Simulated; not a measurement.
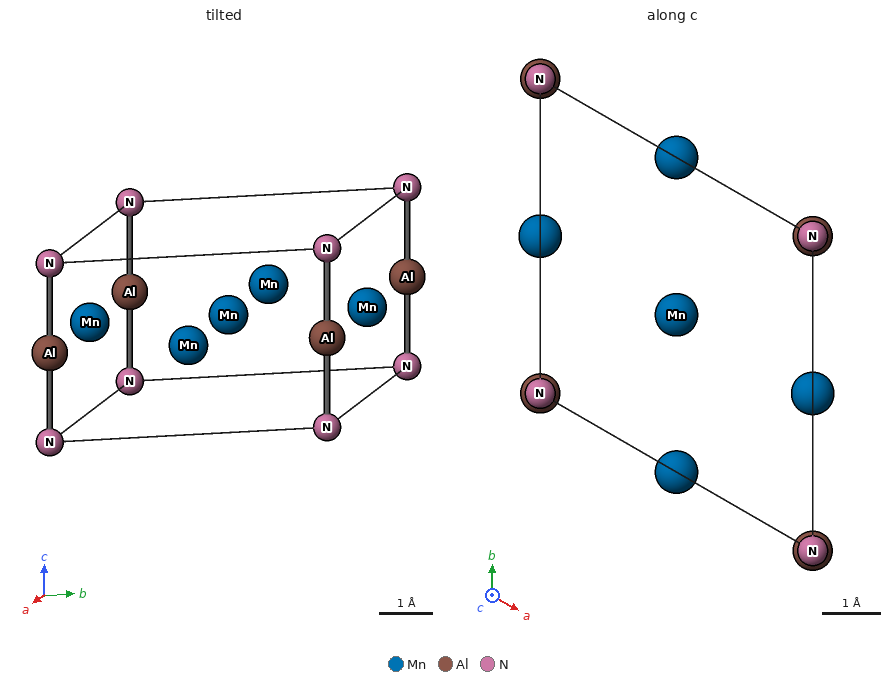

The crystal in a ball-and-stick representation, seen slightly off an axis and along the c axis. Atoms at the boundary of the conventional unit cell (the box) are drawn once for each face, edge or corner they touch. Cell: a = 5.49 Å, b = 5.49 Å, c = 3.53 Å, α = 90.00°, β = 90.00°, γ = 120.00°.

The cell started as a random cell made by a generator, so it need not be a real form of the compound. Earlier steps of the study, as a rule a relaxation of our own, may have changed the cell and positions, so they can lie some per cent off the listed ones. It was the input of a calculation with the program.

Q: What structure is drawn here?

A: The formula is Mn3AlN. It is primitive hexagonal, space group P6/mmm (No. 191). In the cell are 3 Mn, 1 Al, 1 N, which makes 1 formula unit. The coordination shell of Al holds two N in a linear arrangement at about 1.8 Å. The N atoms are each bonded to two Al in a linear arrangement at about 1.8 Å. Some metal-metal contacts may not be counted. The bonds build AlN chains along [001]; Mn atoms stand without bonds in the drawing.

All computed values are from DFT PBE, scalar-relativistic, plane waves, PAW. Settings: plane waves to 420 eV, a 12×12×10 sampling of the Brillouin zone, Gaussian smearing of 0.1 eV, collinear spins.

Q: Which atoms carry magnetic moments in this run, and how do they order?

A: The state reached is ferromagnetic. Sizes: Mn 3.9 μB; net moment 12.7 μB in the run's cell of 5 atoms.

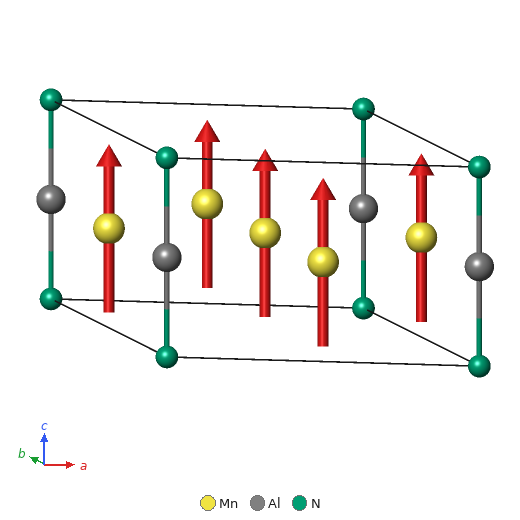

Site moments above 0.25 μB as arrows, small induced ones on non-metal atoms left out (red along the largest or up, blue against, purple across). The run's cell of 5 atoms is drawn.

Q: Predict the gap.

A: No gap: in this calculation bands cross the Fermi level.

Q: How charged are the atoms, by the Bader scheme?

A: Mn 0.00 e; Al +1.83 e; N -1.82 e.

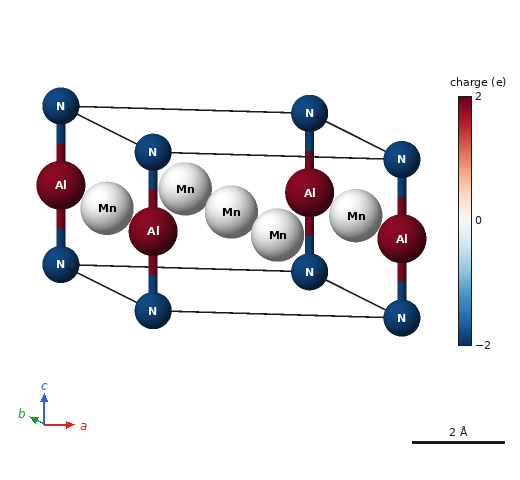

The atoms coloured by those charges. The run's cell of 5 atoms is drawn.

Q: Is this the optimised geometry for these settings?

A: Yes. All forces vanish to within 0.01 eV/Å. The pressure is 0.0 GPa, close to zero.

Run time: the run behind this (5 atoms in its input, 2 SCF iterations) needed 2.1 min of wall time on one thread of Arm Neoverse V1, with a peak memory of 0.78 GiB. Command: `dft run input.yaml --threads 1 --pin off --max-ram 2560MiB --backend cpu --events-out ev --progress --plain --runs-dir out`. The host was shared, and the program was a development build.
